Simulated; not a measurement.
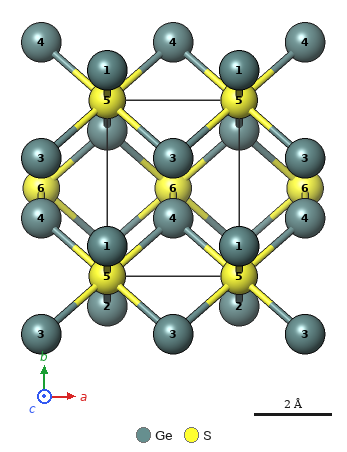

Starting structure of a crystal of Ge2S (built on the marcasite_58 type) (coarse preliminary run). The picture is a ball-and-stick view of the cell of the calculation, seen along the c axis.

Case: marcasite type (Pnnm, No. 58).

These are results of DFT PBE, scalar-relativistic, plane waves, PAW, not measurements.

Input
```yaml
crystal:
  lattice:
    - [0.0, 0.0, 3.460932433]
    - [4.6173612858, 0.0, 0.0]
    - [0.0, 7.6577236583, 0.0]
  atoms:
    - { symbol: Ge, position: [0.0, 0.1703941428, 0.3411880569] }
    - { symbol: Ge, position: [0.0, 0.8296058572, 0.6588119431] }
    - { symbol: Ge, position: [0.5, 0.6703941428, 0.1588119431] }
    - { symbol: Ge, position: [0.5, 0.3296058572, 0.8411880569] }
    - { symbol: S, position: [0.0, 0.0, 0.0] }
    - { symbol: S, position: [0.5, 0.5, 0.5] }
basis:
  ecutwfc: 420
kpoints:
  mp_grid: { grid: [6, 4, 2] }
hamiltonian:
  xc: pbe
scf:
  occupations: { method: gaussian, width: 0.1 }
  lower_state_search: "off"
output:
  forces: true
  stress: true
  eigenvalues: true
relax:
  adjacent_minimum: "off"
  f_tol: 0.04
  max_steps: 70
  cell: { stress_tol: 0.4 }
```

Run as
```bash
dft run input.yaml --threads 1 --pin off --max-ram 2560MiB --backend cpu --events-out ev --progress --plain --runs-dir out
```

Question: What does the optimiser find from here?

Answer: The largest moves relative to the cell, 0.029 Å, are those of Ge1, Ge2, Ge3 and Ge4. Ge1 goes along +c. S stays in place. The drawn cell changes as follows: a 3.461 → 3.475 Å (+0.4 %), b 4.617 → 4.174 Å (−9.6 %), c 7.658 → 8.261 Å (+7.9 %); the volume changes by −2.1 %. Among the contacts that change: Ge1–S5 2.729 → 2.935 Å, Ge1–S6 2.606 → 2.561 Å. Among the angles between lasting bonds that change: Ge1–S6–Ge1 83.2° → 85.5°, Ge1–S6–Ge2 96.8° → 94.5°, S6–Ge2–S6 83.2° → 85.5°. The space group stays Pnnm (No. 58). The energy falls by 34.3 meV per atom in 3 accepted moves (5 points after the start). Largest force component: 0.21 eV/Å at the start, 0.0037 eV/Å at the end. Pressure: −0.07 GPa at the start and −0.03 GPa at the end. The line search rejected the trial step at point 3 of the run, counted from 0. At 1 point the geometry stayed and the basis and grid were re-selected for the new cell (energy shift of 0.1 meV per atom at most each time). Cost: 84 s on 1 thread of Arm Neoverse N1, with other jobs on the host, peak memory 0.41 GiB.

History of the run:

```
step  E − E(0), meV/atom  largest force component, eV/Å  pressure, GPa  volume, Å³/atom                      note
   0                0.00                         0.2078          -0.07           20.396                          
   1              -21.43                         0.1549           0.24           19.881                          
   2              -33.71                         0.0384           0.38           19.761                          
   3              -33.10                         0.0347          -0.46           20.172                  rejected
   4              -34.16                         0.0036          -0.06           19.971                          
   5              -34.29                         0.0037          -0.03           19.971  same geometry, new basis
```

The structure at the end:

```xyz
6
Lattice="0.0000 0.0000 3.4750 4.1739 0.0000 0.0000 0.0000 8.2611 0.0000" Properties=species:S:1:pos:R:3 pbc="T T T"
Ge    0.7119    2.8472    0.0000
Ge    3.4620    5.4139    0.0000
Ge    2.7989    1.2834    1.7375
Ge    1.3750    6.9778    1.7375
S     0.0000    0.0000    0.0000
S     2.0870    4.1306    1.7375
```

The end point in the same view:

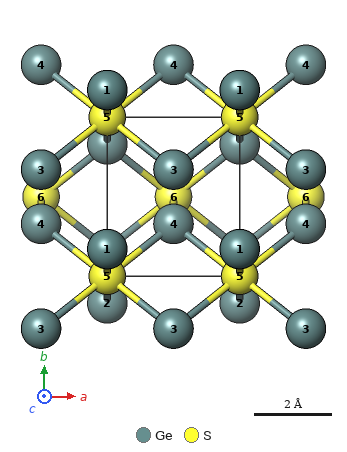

Limits of the set-up: the k-point mesh may be coarse for a cell with partly filled bands.
